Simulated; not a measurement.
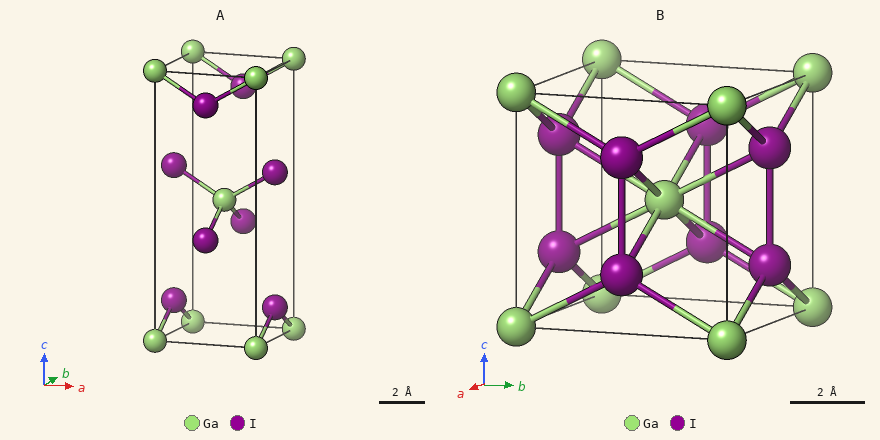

Two structures of GaI₂, each relaxed to rest (conventional cells in solid outline, small ones repeated, not to one scale). Method: DFT PBE, scalar-relativistic, plane waves, PAW, without spin polarisation.

Name structures A and B.

A: 6 atoms a cell on a primitive tetragonal lattice, P4_2/nmc. B: 6 atoms a cell on a body-centred tetragonal lattice, I4/mmm.

A or B: which is lower in energy?

A is lower, by 140 meV/atom at this level of theory (energies at zero smearing). Volumes: A 48.2, B 40.9 Å³/atom.

One or both may be structure types tried for this composition rather than known phases.

Of two timed runs behind this (PBE cell relaxation), the shorter took 28 s of wall time and the longer 2.2 min, on one thread of Intel Xeon 6975P-C (Granite Rapids) or Intel Xeon Platinum 8259CL (Skylake/Cascade Lake). Shared hosts; development build.
